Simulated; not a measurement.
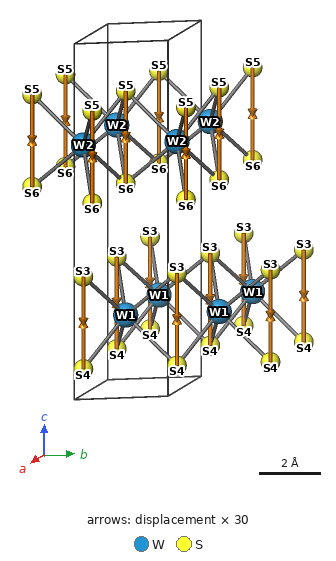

A relaxation of crystalline WS2 (built on the 2H (MoS2) bulk type). The starting structure is drawn; orange arrows show the displacements (the part carried along by the change of the cell is left out), 30 times their true length.

A ball-and-stick model of the cell of the calculation, repeated 2 × 2 × 1 with one cell outlined, seen slightly off an axis.

Method: DFT, r2SCAN+rVV10, plane waves, PAW. Set-up: plane-wave cutoff 500 eV; k-point mesh 12 × 12 × 2; occupations fermi dirac; smearing width 0.02 eV; no spin polarisation; cell and atoms relaxed; force threshold 0.005 eV/Å.

> What happened in the run?

Over 3 accepted moves (5 points after the start) the energy falls by 28.4 meV per cell of the calculation. The largest force component goes from 0.23 to under 0.0001 eV/Å. Pressure: 0.88 GPa at the start and 0.00 GPa at the end. The line search rejected the trial step at point 1 of the run, counted from 0. At 1 point the geometry stayed and the basis and grid were re-selected for the new cell (energy shift of 1.2 meV per cell of the calculation at most each time). The largest moves relative to the cell, 0.057 Å, are those of S3, S4, S5 and S6. S4 goes along +c. W stays in place. Cell: a = b 3.154 → 3.170 Å (+0.5 %), c 12.143 → 12.491 Å (+2.9 %). Volume +3.9 %. Near-neighbour distances that change, for instance: W1–W1 3.154 → 3.170 Å. The space group stays P6_3/mmc (No. 194). Cost: 62 s on 2 threads of AMD EPYC 7R13 Processor (Zen 3), on a shared host, peak memory 0.86 GiB.
